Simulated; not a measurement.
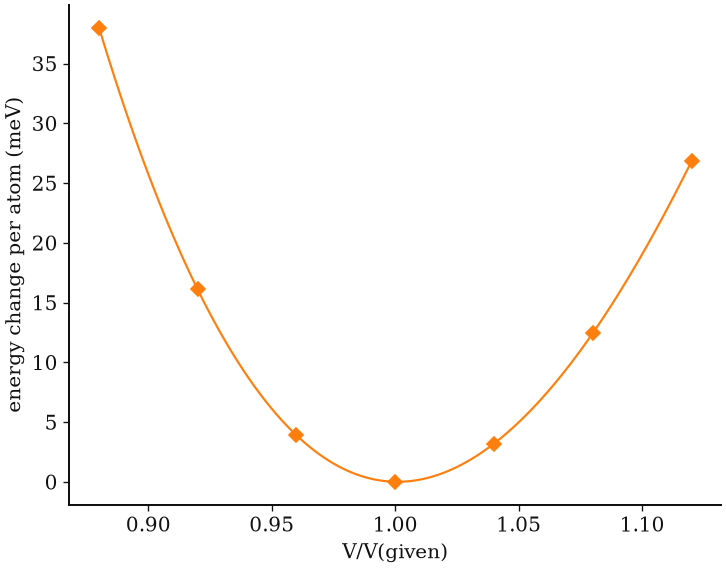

The plot gives the computed energy change per atom against V/V(given) for Ca, space group Im-3m (No. 229).

Structure:
```
Ca
1.0
    -2.23174    2.23174    2.23174
     2.23174   -2.23174    2.23174
     2.23174    2.23174   -2.23174
Ca
1
Direct
  0.00000 0.00000 0.00000
```

Computed with an electronic-structure code: plane-wave DFT, scalar-relativistic PAW made under PBE with cores redone for the functional, no dispersion; the given relaxed cell is scaled uniformly, energy at zero smearing counts from the unscaled cell, pressure at the given Fermi-Dirac smearing is positive in compression. Level: RPBE, no spin polarisation.

wave cutoff 420 eV; smearing width 0.1 eV; k mesh 11×11×11.

V(given) is 44.46 Å³/atom.

From this curve and the settings, what does the calculation give for the pressure at the same points?

The pressure falls from 2.49 GPa at V/V(given) 0.88 to −1.51 GPa at 1.12, and changes sign near 1.00.

| V/V(given) | pressure (GPa) |
| --- | --- |
| 0.88 | 2.49 |
| 0.92 | 1.53 |
| 0.96 | 0.70 |
| 1.00 | 0.01 |
| 1.04 | −0.59 |
| 1.08 | −1.09 |
| 1.12 | −1.51 |

Run times: 7 timed runs behind this (RPBE equation of state) needed 0.58 to 0.64 s of wall time each (median 0.6 s), on 2 threads (processor not recorded). The program was a development build.
